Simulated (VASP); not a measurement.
# WC (Fd-3m) in VASP: a series of runs, part 3 of 3

VASP 6.6.1. The steps go on from the part before.

### Step 6. Band structure, SCAN

The input, INCAR:

```
SYSTEM = WC
ALGO     = Normal         ! electronic algorithm
EDIFF    = 1E-6           ! SCF threshold, eV
ENCUT    = 520            ! plane-wave cutoff, eV
ISIF     = 2              ! what is computed and relaxed
ISMEAR   = -1             ! smearing method
LASPH    = .TRUE.         ! aspherical terms in the spheres
LCHARG   = .FALSE.        ! write CHGCAR
LMAXMIX  = 4              ! l up to which the mixer works
LMIXTAU  = .TRUE.       
LREAL    = .FALSE.        ! projectors in reciprocal space
LWAVE    = .FALSE.        ! write WAVECAR
METAGGA  = SCAN           ! meta-GGA
NELM     = 80             ! most SCF steps
PREC     = Accurate       ! precision mode
SIGMA    = 0.05           ! smearing width, eV
```

The input, KPOINTS:

```
k-points
0
G
  6 6 6
  0 0 0
```

The input, POSCAR:

```
WC
1.0
    0.0000000000      2.8868000000      2.8868000000
    2.8868000000      0.0000000000      2.8868000000
    2.8868000000      2.8868000000      0.0000000000
W C
2 2
Direct
    0.5000000000      0.5000000000      0.5000000000
    0.7500000000      0.7500000000      0.7500000000
    0.0000000000      0.0000000000      0.0000000000
    0.2500000000      0.2500000000      0.2500000000
```

The input, KPOINTS_OPT:

```
path GXWKGLUWLK,UX
10
line-mode
reciprocal
 0.0000000000  0.0000000000  0.0000000000  G
 0.5000000000  0.0000000000  0.5000000000  X

 0.5000000000  0.0000000000  0.5000000000  X
 0.5000000000  0.2500000000  0.7500000000  W

 0.5000000000  0.2500000000  0.7500000000  W
 0.3750000000  0.3750000000  0.7500000000  K

 0.3750000000  0.3750000000  0.7500000000  K
 0.0000000000  0.0000000000  0.0000000000  G

 0.0000000000  0.0000000000  0.0000000000  G
 0.5000000000  0.5000000000  0.5000000000  L

 0.5000000000  0.5000000000  0.5000000000  L
 0.6250000000  0.2500000000  0.6250000000  U

 0.6250000000  0.2500000000  0.6250000000  U
 0.5000000000  0.2500000000  0.7500000000  W

 0.5000000000  0.2500000000  0.7500000000  W
 0.5000000000  0.5000000000  0.5000000000  L

 0.5000000000  0.5000000000  0.5000000000  L
 0.3750000000  0.3750000000  0.7500000000  K

 0.6250000000  0.2500000000  0.6250000000  U
 0.5000000000  0.0000000000  0.5000000000  X
```

Potentials or basis: VASP PAW PBE potentials, release 64 (W_sv, C).

Launch:

```bash
$ cat potpaw_PBE.64/W_sv/POTCAR potpaw_PBE.64/C/POTCAR > POTCAR
$ mpirun -np 1 vasp_std > vasp.out
```

It took 2.3 min on 1 thread of Intel Xeon 6975P-C (Granite Rapids), shared host; peak memory 0.17 GiB.

The run converged. Its results:

```yaml
Free_energy: -149.8499 eV
Pressure: -5.6 GPa
Band_gap_along_the_path: none (metal or under the smearing width)
```

Levels at the corners of the path, in eV from the Fermi level:
```csv
point,band 14,band 15,band 16,band 17,band 18,band 19,band 20,band 21,band 22
Γ,-3.50,-3.49,-3.11,-3.11,-3.11,0.81,1.42,1.42,1.42
X,-4.67,-1.91,-1.91,-0.47,-0.47,-0.10,-0.10,0.41,0.41
X,-4.67,-1.91,-1.91,-0.47,-0.47,-0.10,-0.10,0.41,0.41
W,-3.53,-2.49,-2.49,-1.07,-1.07,0.58,0.58,1.82,1.82
W,-3.53,-2.49,-2.49,-1.07,-1.07,0.58,0.58,1.82,1.82
K,-2.79,-2.30,-2.05,-1.68,-1.51,0.50,0.97,1.10,2.16
K,-2.79,-2.30,-2.05,-1.68,-1.51,0.50,0.97,1.10,2.16
Γ,-3.50,-3.49,-3.11,-3.11,-3.11,0.81,1.42,1.42,1.42
Γ,-3.50,-3.49,-3.11,-3.11,-3.11,0.81,1.42,1.42,1.42
L,-3.51,-3.51,-2.61,0.39,0.39,1.71,1.74,1.74,2.42
L,-3.51,-3.51,-2.61,0.39,0.39,1.71,1.74,1.74,2.42
U,-2.79,-2.30,-2.05,-1.68,-1.50,0.50,0.97,1.11,2.16
U,-2.79,-2.30,-2.05,-1.68,-1.50,0.50,0.97,1.11,2.16
W,-3.53,-2.49,-2.49,-1.07,-1.07,0.58,0.58,1.82,1.82
W,-3.53,-2.49,-2.49,-1.07,-1.07,0.58,0.58,1.82,1.82
L,-3.51,-3.51,-2.61,0.39,0.39,1.71,1.74,1.74,2.42
L,-3.51,-3.51,-2.61,0.39,0.39,1.71,1.74,1.74,2.42
K,-2.79,-2.30,-2.05,-1.68,-1.51,0.50,0.97,1.10,2.16
U,-2.79,-2.30,-2.05,-1.68,-1.50,0.50,0.97,1.11,2.16
X,-4.67,-1.91,-1.91,-0.47,-0.47,-0.10,-0.10,0.41,0.41
```

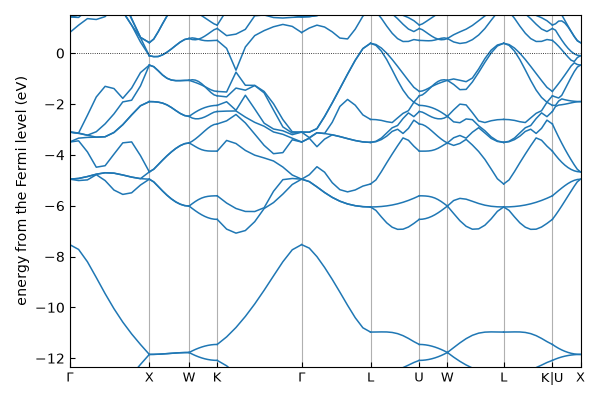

Bands along the path. Deeper bands lie below the picture.

Caveat: the PAW data sets were made with another functional, which shifts forces and pressure a little; spin-orbit coupling is left out, which moves the levels of the heavy elements.

### Step 7. Band structure, TPSS

Edit INCAR of step 6 so:

```diff
@@ -12,3 +12,3 @@
 LWAVE    = .FALSE.        ! write WAVECAR
-METAGGA  = SCAN           ! meta-GGA
+METAGGA  = TPSS           ! meta-GGA
 NELM     = 80             ! most SCF steps
```

KPOINTS is that of step 6.

POSCAR is that of step 6.

KPOINTS_OPT is that of step 6.

Launch:

```bash
$ cat potpaw_PBE.64/W_sv/POTCAR potpaw_PBE.64/C/POTCAR > POTCAR
$ mpirun -np 1 vasp_std > vasp.out
```

It took 2.4 min on 1 thread of Intel Xeon 6975P-C (Granite Rapids), shared host; peak memory 0.17 GiB.

It converged, with:

| Quantity | Value |
| --- | --- |
| Free energy | -40.8567 eV |
| Pressure | 0.4 GPa |
| Band gap along the path | none (metal or under the smearing width) |

Levels at the corners of the path, in eV from the Fermi level:
```csv
point,band 16,band 17,band 18,band 19,band 20,band 21
Γ,-2.95,-2.95,-2.95,1.07,1.43,1.43
X,-1.70,-0.49,-0.49,-0.19,-0.19,0.40
X,-1.70,-0.49,-0.49,-0.19,-0.19,0.40
W,-2.34,-0.94,-0.94,0.48,0.48,1.68
W,-2.34,-0.94,-0.94,0.48,0.48,1.68
K,-1.86,-1.48,-1.47,0.48,0.88,0.98
K,-1.86,-1.48,-1.47,0.48,0.88,0.98
Γ,-2.95,-2.95,-2.95,1.07,1.43,1.43
Γ,-2.95,-2.95,-2.95,1.07,1.43,1.43
L,-2.34,0.46,0.46,1.60,1.60,1.64
L,-2.34,0.46,0.46,1.60,1.60,1.64
U,-1.86,-1.48,-1.47,0.48,0.88,0.98
U,-1.86,-1.48,-1.47,0.48,0.88,0.98
W,-2.34,-0.94,-0.94,0.48,0.48,1.68
W,-2.34,-0.94,-0.94,0.48,0.48,1.68
L,-2.34,0.46,0.46,1.60,1.60,1.64
L,-2.34,0.46,0.46,1.60,1.60,1.64
K,-1.86,-1.48,-1.47,0.48,0.88,0.98
U,-1.86,-1.48,-1.47,0.48,0.88,0.98
X,-1.70,-0.49,-0.49,-0.19,-0.19,0.40
```

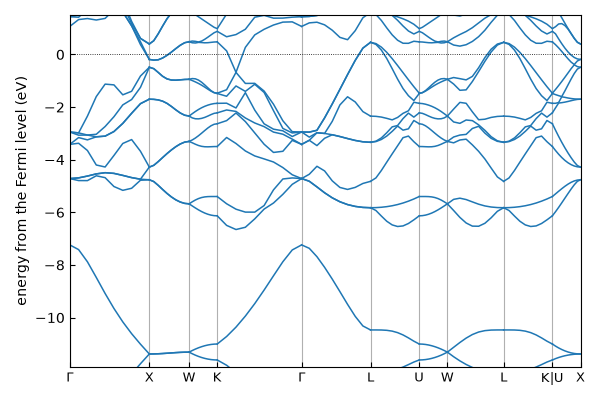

Bands along the path. Deeper bands lie below the picture.

Caveat: the PAW data sets were made with another functional, which shifts forces and pressure a little; spin-orbit coupling is left out, which moves the levels of the heavy elements.

### Step 8. The runs side by side

| level | further INCAR settings | pressure (GPa) |
| --- | --- | --- |
| BLYP | ALGO = Fast; EDIFF = 1e-06 | - |
| AM05 | ALGO = Fast; EDIFF = 1e-06 | - |
| PW91 | ALGO = Fast; EDIFF = 1e-06 | - |
| r2SCAN | ALGO = Normal; EDIFF = 1e-06 | -1.6 |
| SCAN | ALGO = Normal; EDIFF = 1e-06 | -5.6 |
| TPSS | ALGO = Normal; EDIFF = 1e-06 | 0.4 |

Alike in all rows: task band structure; potentials or basis VASP PAW PBE potentials, release 64 (W_sv, C); no spin polarisation; cell as given; k mesh 6 × 6 × 6; cutoff (eV) 520; smearing fermi-dirac 0.05 eV.

The pressure there spans -5.6 GPa (SCAN) to 0.4 GPa (TPSS); a positive pressure means that this level wants a larger cell, a negative one a smaller.

Caveats: the PAW data sets were made with another functional, which shifts forces and pressure a little; spin-orbit coupling is left out, which moves the levels of the heavy elements.

Absolute energies hang on the potentials; compare differences alone.
